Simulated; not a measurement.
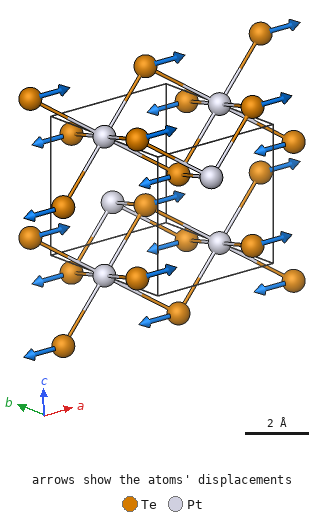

One vibrational mode of solid Te₂Pt (a generated structure) at the zone centre. The blue arrows give the relative displacements of the atoms. A ball-and-stick model of the conventional cell, seen from a free direction. Lengths and directions refer to the drawn axes.

Computed with an electronic-structure code, DFT PBE, scalar-relativistic, plane waves, PAW. (plane-wave cutoff 420 eV; k-point mesh 10 × 10 × 6; occupations gaussian; smearing width 0.01 eV; no spin polarisation)

Give the symmetry, activity and frequency of this mode.

This is the E_g mode (doubly degenerate; one member of the set is drawn) at 112 cm⁻¹, the lowest optical level, Raman-active by symmetry. The Pt atoms stay at rest; atoms of one kind move against one another, with no net shift of their sublattice; it stretches short Pt–Te bonds (2.73 Å).

Limits of the set-up: without a dispersion correction the spacing of layers or molecules that only dispersion holds together is unreliable.

The PBE phonon run behind this took 7.8 min of wall time on one thread of Intel Xeon 6975P-C (Granite Rapids), with a peak memory of 1.8 GiB. The host was shared, so the time is rough. The program was a development build.
